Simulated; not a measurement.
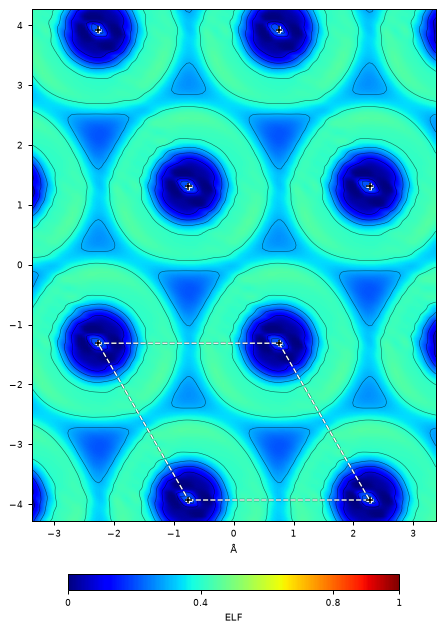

The electron localisation function on a plane through atoms (crosses mark nuclei in the plane).

All numbers below come from an electronic-structure code, DFT, r2SCAN, plane waves (500 eV) with PAW, scalar-relativistic.

Candidates:
A. Ba, a = 6.69 Å, b = 6.69 Å, c = 6.69 Å, α = 90.00°, β = 90.00°, γ = 90.00°. Space group Fm-3m; set up as Ba, fcc; a generated structure, not necessarily the stable one; changed on purpose from its base cell (volume × 1.12).
B. In, a = 4.65 Å, b = 4.65 Å, c = 4.65 Å, α = 90.00°, β = 90.00°, γ = 90.00°. Space group Fm-3m; set up as In, fcc; a generated structure, not necessarily the stable one; changed on purpose from its base cell (volume × 0.96); computed pressure about 2 GPa in this cell; computed without spin polarisation.
C. Ge, a = 3.03 Å, b = 3.03 Å, c = 9.51 Å, α = 90.00°, β = 90.00°, γ = 120.00°. Space group P6₃/mmc; set up as Ge, dhcp; a generated structure, not necessarily the stable one; a base cell at its own volume.

Question: Which candidate gave the map?

Answer: Candidate C: Ge on the (001) plane of the conventional cell, which holds Ge. Ge–Ge (3.03 Å): the ELF is about 0.30 at the midpoint.

Time and hardware: 3 timed runs behind this (r2SCAN equation of state) took 9.2 to 32 s of wall time each, on one thread of Intel Xeon Platinum 8259CL (Skylake/Cascade Lake). Launch command: `dft run input.yaml --threads 1 --pin off --max-ram 3584MiB --backend cpu --events-out ev --progress --plain --runs-dir out`. The hosts were shared, and the program was a development build.
